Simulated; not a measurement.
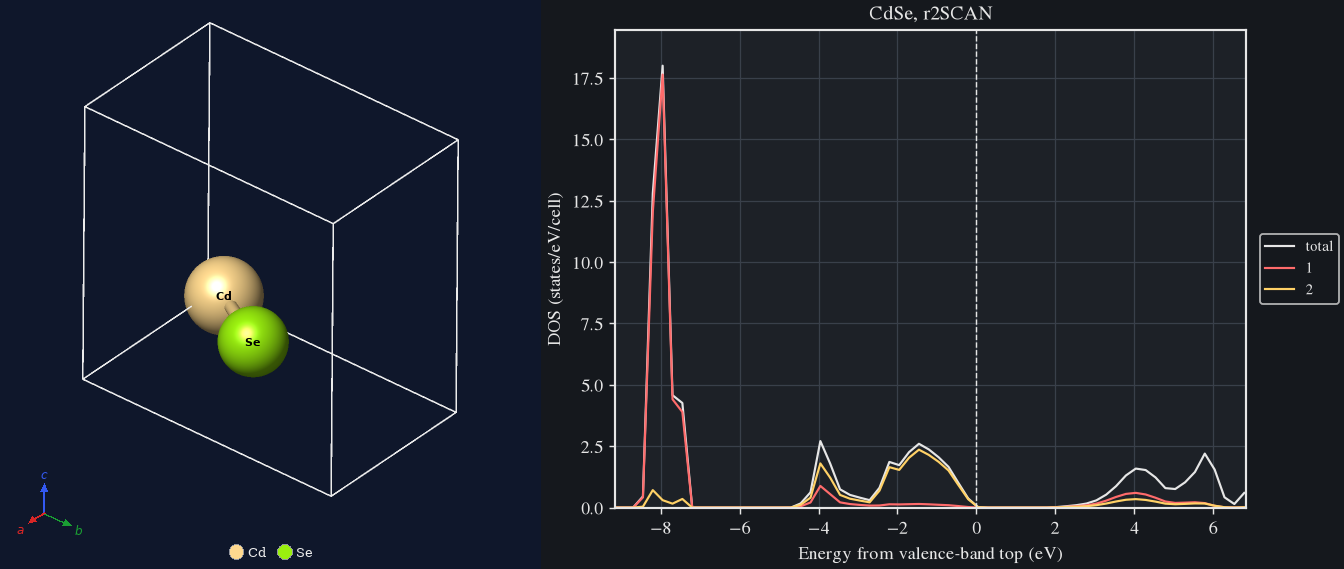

Density of states, beside the structure. Energies are counted from the top of the valence band. The partial curves are projected on Löwdin-orthogonalised atomic shells; they sum to less than the total at higher energies, where shells without a projector contribute.

The material is CdSe, space group P1, 2 atoms in the cell; a = 4.20 Å, b = 4.40 Å, c = 4.25 Å, α = 59.41°, β = 60.62°, γ = 60.71°.

DFT with r2SCAN, PAW plane waves, no spin polarisation, 5×5×5 k mesh, 500 eV cutoff, Fermi-Dirac smearing of 0.1 eV.

The numbered curves are projections. Which is which? The candidates: Cd, Se.

Answer. 1 is Cd; 2 is Se.

Metal or insulator, going by the density of states?

Answer. There is a gap; over the k points computed it is 1.84 eV.

The structure was built from a prototype or by substitution, so it need not be a known phase. The atoms aren't at rest in this cell (largest force 1.9 eV/Å), so the relaxed material can differ.

Run time: the run behind this (2 atoms in its input) needed 27 s on 2 threads (processor not recorded). The program was a development build.
